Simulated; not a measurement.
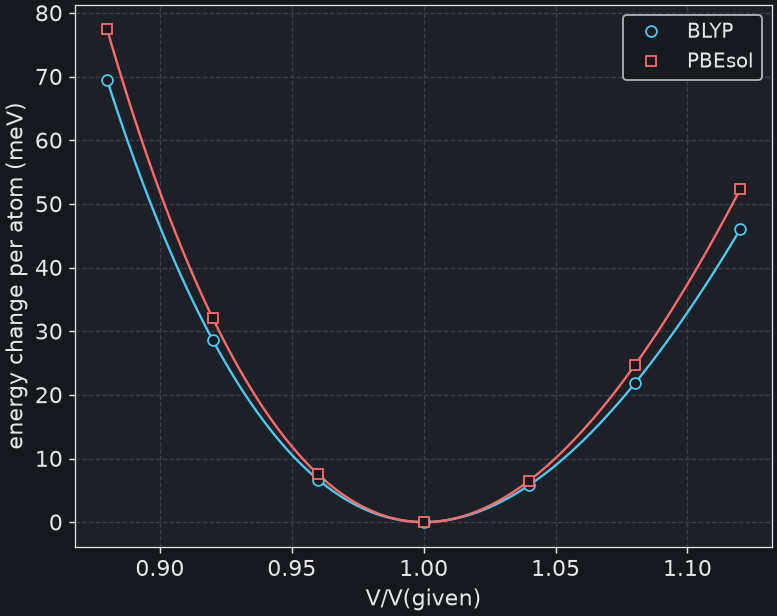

Caption: Energy change per atom against V/V(given), with one curve for each functional, for Sb (space group Fd-3m).

V(given) differs: BLYP 45.89 Å³/atom, PBEsol 40.70 Å³/atom.

The fitted equilibrium volumes, smallest first, are PBEsol 40.71, BLYP 45.89 Å³/atom. The fitted bulk moduli, smallest first, are BLYP 27.1, PBEsol 34.4 GPa.

How it was computed, with an electronic-structure code: plane-wave DFT, scalar-relativistic PAW made under PBE with cores redone for the functional, no dispersion; the given relaxed cell is scaled uniformly, energy at zero smearing counts from the unscaled cell, pressure at the given Fermi-Dirac smearing is positive in compression. All runs: no spin polarisation.

```tsv
setting	value
wave cutoff	420 eV
smearing width	0.1 eV
k mesh	9×9×9
```

Cost: 14 timed runs behind this (inputs of 2 atoms) needed 1.1 to 2.4 s of wall time each (median 1.7 s), on 2 threads of Arm Neoverse V1 (where recorded). Some hosts were shared with other jobs. The program was a development build.
